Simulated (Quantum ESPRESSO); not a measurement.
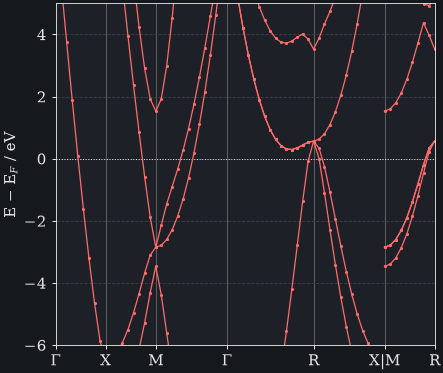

Band structure. Energies are counted from the Fermi level.

**What lattice type does the k path imply?**

A simple cubic lattice: the path Γ–X–M–Γ–R–X|M–R runs through the special points of its Brillouin zone.

Calculation on simple cubic Si, space group Pm-3m (No. 221), 1 atom in the cell; cubic a = 2.532 Å.

Computed with Quantum ESPRESSO: PBE, GBRV 1.5 PBE, no spin polarisation, no spin-orbit coupling, 10×10×10 k mesh, 612 eV cutoff, Fermi-Dirac smearing of 0.05 eV.

**Does this material conduct, going by its bands?**

A metal: 3 bands cross the Fermi level along this path.

**On which lines of the path do bands cross the Fermi level?**

Bands cross the Fermi level on every line of the path.

The cell was built by a generator and needn't be a form met in nature. Bands are joined in order of energy, so crossings between the computed points show as kinks or gaps.

Timing: the Quantum ESPRESSO run behind this took 40 s of wall time on one thread of Arm Neoverse V1. The host was shared with other jobs, which can slow a run. The version of Quantum ESPRESSO was 7.5.
